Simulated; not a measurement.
System: BaO.

Method: relaxed lattice of one prototype by several density functionals, zero stress, symmetry kept, spin-unpolarised plane waves.

- prototype: CsCl
- atoms in cell: 2
- periodic directions: 3

Predict the volume per atom by functional. The cases: LDA; PBE; r2SCAN; HSE06; PBEsol.

The least value, 16.982 Å³, is that of LDA, and the largest, 18.622 Å³, that of PBE. In rising order: LDA (16.982), PBEsol (17.574), HSE06 (18.103), r2SCAN (18.279), PBE (18.622), in Å³. The lattice constant a, in Å, is 3.238 for LDA, 3.340 for PBE, 3.319 for r2SCAN, 3.308 for HSE06 and 3.276 for PBEsol.

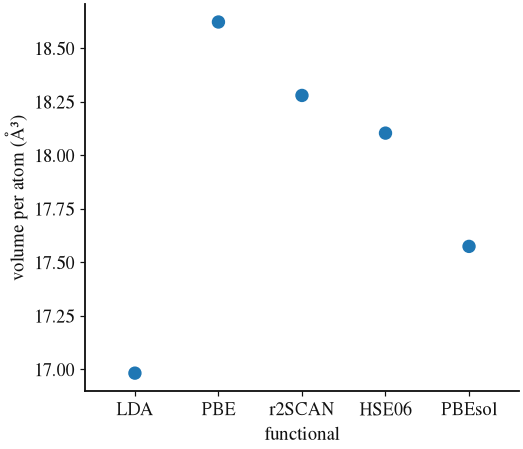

Timing: 5 timed runs behind this (inputs of 2 atoms) took 17 s to 5.2 min of wall time each (median 24 s), on 2 threads (processor not recorded). The program was a development build.
